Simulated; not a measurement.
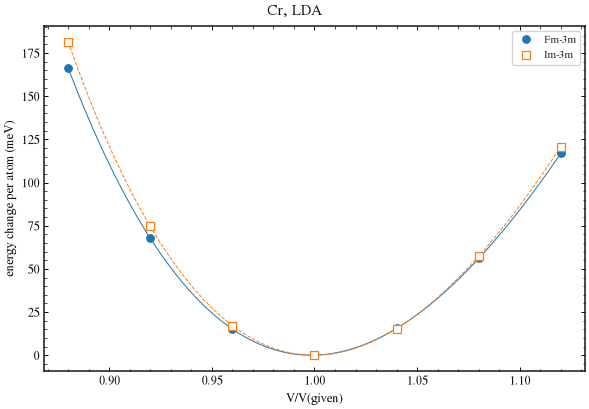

The plot gives the computed energy change per atom against V/V(given), with one curve for each structure, for Cr. Each energy curve has its own zero, so the curves don't rank the structures.

How it was computed, with an electronic-structure code: plane-wave DFT, scalar-relativistic PAW made under PBE with cores redone for the functional, no dispersion; the given relaxed cell is scaled uniformly, energy at zero smearing counts from the unscaled cell, pressure at the given Fermi-Dirac smearing is positive in compression. Level: LDA, no spin polarisation.

- wave cutoff: 420 eV
- smearing width: 0.1 eV

Settings that differ: Fm-3m: k mesh 25×25×25; Im-3m: k mesh 26×26×26; V(given) differs: Fm-3m 11.14 Å³/atom, Im-3m 10.84 Å³/atom.

Tabulate the plotted points.

Fm-3m:
```csv
V/V(given),energy change per atom (meV)
0.88,166
0.92,68
0.96,15
1.00,0
1.04,16
1.08,56
1.12,117
```

Im-3m:
```csv
V/V(given),energy change per atom (meV)
0.88,181
0.92,75
0.96,17
1.00,0
1.04,15
1.08,57
1.12,121
```

Limits of the calculation: held non-magnetic: a magnetic state may lie lower.

Timing: 14 timed runs behind this took 1.3 to 2.9 s of wall time each (median 2 s), on 2 to 4 threads (processor not recorded). The program was a development build.
